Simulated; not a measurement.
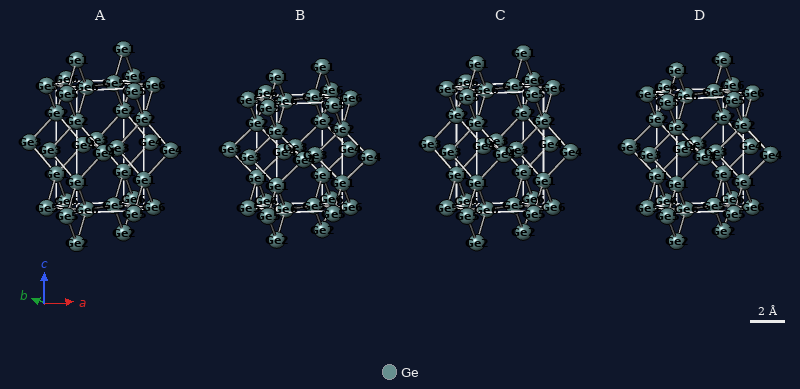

4 geometries from one relaxation of solid Ge (a generated structure, set up in P4_2/m) (coarse preliminary run), in shuffled order. The picture is a ball-and-stick view of the cell of the calculation, seen slightly off an axis.

All numbers below come from an electronic-structure code, DFT PBE, scalar-relativistic, plane waves, PAW. (plane-wave cutoff 420 eV; k-point mesh 4 × 4 × 4; occupations gaussian; smearing width 0.1 eV; no spin polarisation; cell and atoms relaxed; force threshold 0.04 eV/Å; at most 70 steps)

**Put them in the order of the run, from the start to the converged end.**

B, D, C, A. They are steps 0, 1, 2, 7, at +200 meV per atom, +57.0 meV per atom, +10.5 meV per atom relative to the last. The energy falls by 200 meV per atom in 5 accepted moves (7 points after the start). The largest force component goes from 1.5 to 0.0022 eV/Å. Pressure: 16.27 GPa at the start and 0.00 GPa at the end. At 2 points the geometry stayed and the basis and grid were re-selected for the new cell (energy shift of 3.5 meV per atom at most each time). The largest moves relative to the cell, 0.080 Å, are those of Ge3, Ge4, Ge5 and Ge6. Ge6 goes along [1 −2 0]. The volume changes by +18.7 %, with a = b 4.124 → 4.232 Å (+2.6 %), c 6.598 → 7.434 Å (+12.7 %). Near-neighbour distances that change, for instance: Ge3–Ge4 2.342 → 2.542 Å, Ge1–Ge3 2.383 → 2.536 Å, Ge3–Ge4 (another image) 2.526 → 2.614 Å. Bond angles that change, for instance: Ge3–Ge1–Ge4 92.4° → 85.8°, Ge1–Ge3–Ge2 87.6° → 94.2°, Ge4–Ge3–Ge4 115.7° → 110.3°. The space group stays P4_2/m (No. 84).

Limits of the set-up: the k-point mesh may be coarse for a cell with partly filled bands.

Timing: the PBE cell relaxation behind this (6 atoms in its input) needed 2 min of wall time on one thread of Intel Xeon at 2.5 GHz (Skylake/Cascade Lake), with a peak memory of 0.44 GiB. Launch command: `dft run input.yaml --threads 1 --pin off --max-ram 2560MiB --backend cpu --events-out ev --progress --plain --runs-dir out`. The host was shared, and the program was a development build.
